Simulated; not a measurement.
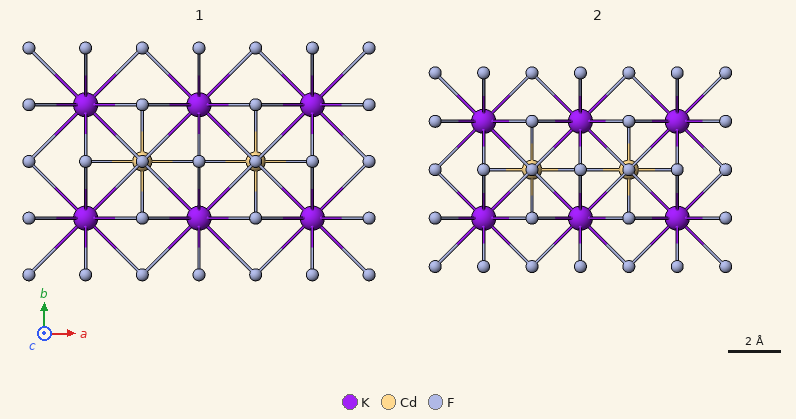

Two geometries of solid KCdF3 (built on the cubic perovskite type), drawn at one scale. One is the start of a relaxation, the other its converged end. Style: ball-and-stick. Shown: the cell of the calculation, repeated 2 × 1 × 1 with one cell outlined, along the c axis.

All numbers below come from DFT, PBEsol, plane waves, PAW. (plane-wave cutoff 420 eV; k-point mesh 6 × 6 × 6; occupations fermi dirac; smearing width 0.03 eV; no spin polarisation; cell and atoms relaxed; force threshold 0.01 eV/Å; at most 120 steps)

**Which geometry has the lower energy?**

Structure 1 is the relaxed one. Over 9 accepted moves (12 points after the start) the energy falls by 1172 meV per atom. All forces vanish by symmetry, so only the cell relaxes. The pressure goes from 93.35 to −0.01 GPa. The SCF was repeated 3 times at an unchanged geometry on a basis and grid sized afresh for the cell, which shifted the energy by 128 meV per atom at most. No atom moves by more than 0.005 Å relative to the cell. The volume changes by +60.6 %, with a = b = c 3.745 → 4.385 Å (+17.1 %). Near-neighbour distances that change, for instance: Cd–K 3.243 → 3.798 Å, F–K 2.648 → 3.101 Å, Cd–F 1.872 → 2.193 Å. The space group stays Pm-3m (No. 221).

Timing: the PBEsol relaxation behind this (5 atoms in its input) took 11 s of wall time on 2 threads of AMD EPYC 7R13 (Zen 3), with a peak memory of 0.59 GiB. Command: `dft run input.yaml --threads 2 --pin off --max-ram 20275MiB --backend cpu --events-out ev --progress --plain --runs-dir out`. The host was shared with other jobs. The program was a development build.
